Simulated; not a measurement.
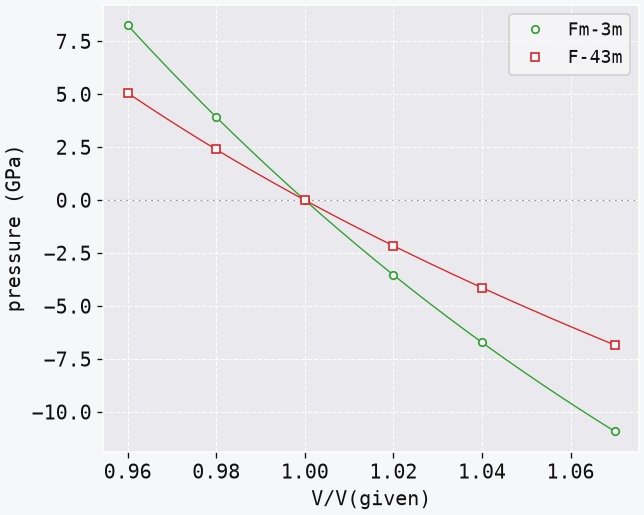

Plotted: pressure against V/V(given), with one curve for each structure, for ThN.

Calculation: plane-wave density functional theory, PAW datasets, Gaussian smearing 0.05 eV: equation of state, the given cell scaled in volume with shape and atoms relaxed at each volume (as far as symmetry leaves them free); third-order Birch-Murnaghan fit. Level: r2SCAN, no spin polarisation.

PAW set soft_2; wave cutoff 500 eV.

Settings that differ: Fm-3m: k mesh 12×12×12; F-43m: k mesh 10×10×10; V(given) differs: Fm-3m 17.27 Å³/atom, F-43m 21.46 Å³/atom.

> Order the curves by fitted bulk modulus, smallest first.

F-43m 113, Fm-3m 186 GPa.

> For Fm-3m: read off the course of the pressure.

It falls from 8.3 GPa at V/V(given) 0.96 to −10.9 GPa at 1.07, and changes sign near 1.00.

The computed values:

Fm-3m:
```
V/V(given)  pressure (GPa)
      0.96             8.3
      0.98             3.9
      1.00             0.0
      1.02            -3.5
      1.04            -6.7
      1.07           -10.9
```

F-43m:
```
V/V(given)  pressure (GPa)
      0.96             5.1
      0.98             2.4
      1.00             0.0
      1.02            -2.2
      1.04            -4.1
      1.07            -6.8
```

Cost: 12 of the runs behind this (r2SCAN single point; inputs of 2 atoms) needed 2.7 to 22 s of wall time each (median 4.8 s), on 2 threads of Arm Neoverse V2 (where recorded). Launch command of the longest: `dft run input.yaml --threads 2 --pin off --max-ram 2662MiB --backend cpu --events-out ev --progress --plain --runs-dir out`. Some hosts were shared, and the program was a development build.
